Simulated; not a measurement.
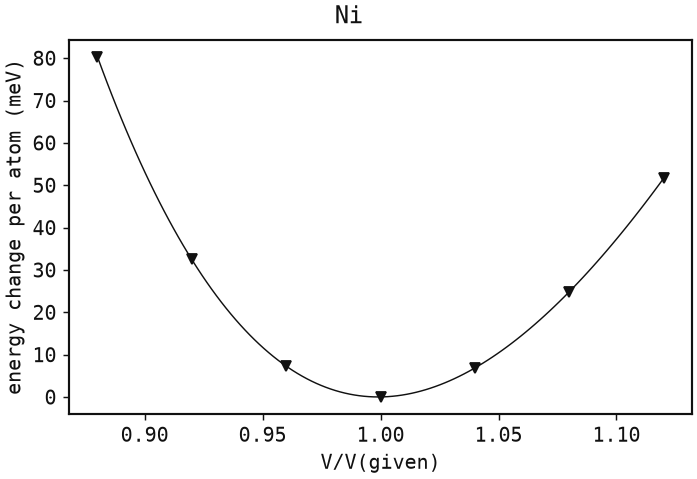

The picture above shows the energy change per atom against V/V(given) for Ni, space group Fd-3m (No. 227).

The given structure:
```
Ni
1.0
     0.00000    2.57291    2.57291
     2.57291    0.00000    2.57291
     2.57291    2.57291    0.00000
Ni
2
Direct
  0.12500 0.12500 0.12500
  0.87500 0.87500 0.87500
```

Method: plane-wave DFT, scalar-relativistic PAW made under PBE with cores redone for the functional, no dispersion; the given relaxed cell is scaled uniformly, energy at zero smearing counts from the unscaled cell, pressure at the given Fermi-Dirac smearing is positive in compression. Level: revPBE, spin-polarised. The state reached is ferromagnetic.

- wave cutoff: 420 eV
- smearing width: 0.05 eV
- k mesh: 12×12×12

V(given) is 17.03 Å³/atom.

This calculation gives: equilibrium volume 17.02 Å³/atom and bulk modulus 83.0 GPa.

Now the level changes from revPBE to BLYP, each curve being scaled from that level's own relaxed cell. Predict the effect.

The equilibrium volume rises from 17.02 to 17.44 Å³/atom (+2.5 %) and the bulk modulus falls from 83.0 to 77.5 GPa (−6.6 %).

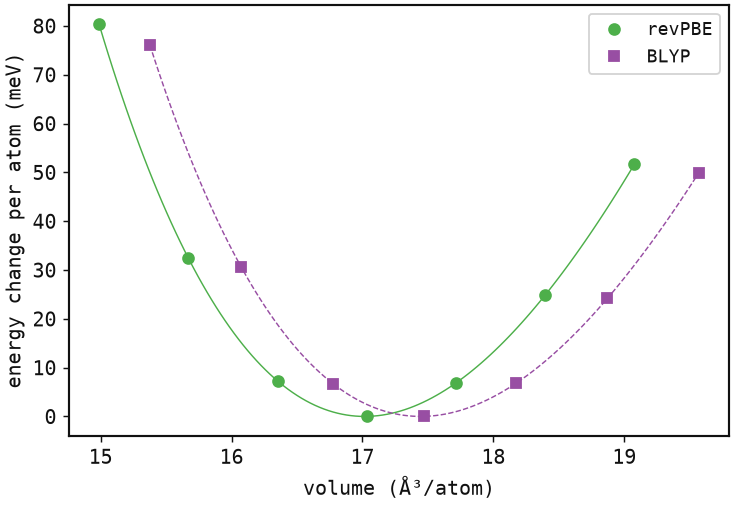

The two results together.

For both, limits of the calculation: search for a lower magnetic state is off.

V0 and the bulk modulus come from third-order Birch–Murnaghan fits.

Wall-clock times with 2 atoms in the input: BLYP equation of state (7 runs), 2.9 to 4.9 s each on 2 threads of Arm Neoverse V2; revPBE equation of state (7 runs), 3.4 to 5.7 s each on 2 threads of Arm Neoverse V1. The times give a sense of scale, and aren't a controlled comparison. The hosts were shared, and the program was a development build.
